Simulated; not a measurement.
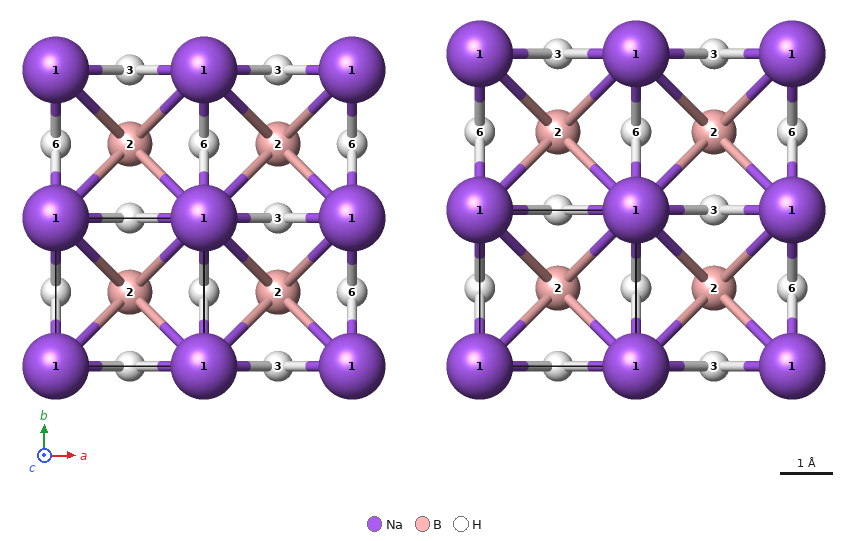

Two geometries of a crystal of NaBH₄ (built on the NaHoF4-123 type type), drawn at one scale. One is the start of a relaxation, the other its converged end. The picture is a ball-and-stick view of the cell of the calculation, repeated 2 × 2 × 1 with one cell outlined, seen along the c axis.

Computed with DFT, r2SCAN+rVV10, plane waves, PAW. Set-up: plane-wave cutoff 500 eV; k-point mesh 8 × 8 × 6; occupations fermi dirac; smearing width 0.03 eV; no spin polarisation; cell and atoms relaxed; force threshold 0.01 eV/Å; at most 120 steps.

Q: Which one is relaxed?

A: The left one is the relaxed one. The largest moves relative to the cell, 0.17 Å, are those of H atoms. B and Na stay in place. The volume changes by −9.0 %, with a = b 3.046 → 2.889 Å (−5.1 %), c 4.756 → 4.811 Å (+1.2 %). Some distances before and after: H–Na 2.337 → 2.170 Å, Na–Na 3.046 → 2.889 Å, B–Na 3.208 → 3.156 Å. Bond angles that change, for instance: Na–H–Na 81.4° → 83.5°. The space group stays P4/mmm (No. 123). Over 8 accepted moves (9 points after the start) the energy falls by 0.386 eV per cell of the calculation. Largest force component: 0.13 eV/Å at the start, 0.00092 eV/Å at the end. Pressure: −0.08 GPa at the start and −0.04 GPa at the end. The SCF was repeated once at an unchanged geometry on a basis and grid sized afresh for the cell, which shifted the energy by 0.7 meV per cell of the calculation at most. Cost: 88 s on 2 threads of AMD EPYC (Zen 3), with other jobs on the host, peak memory 0.51 GiB.
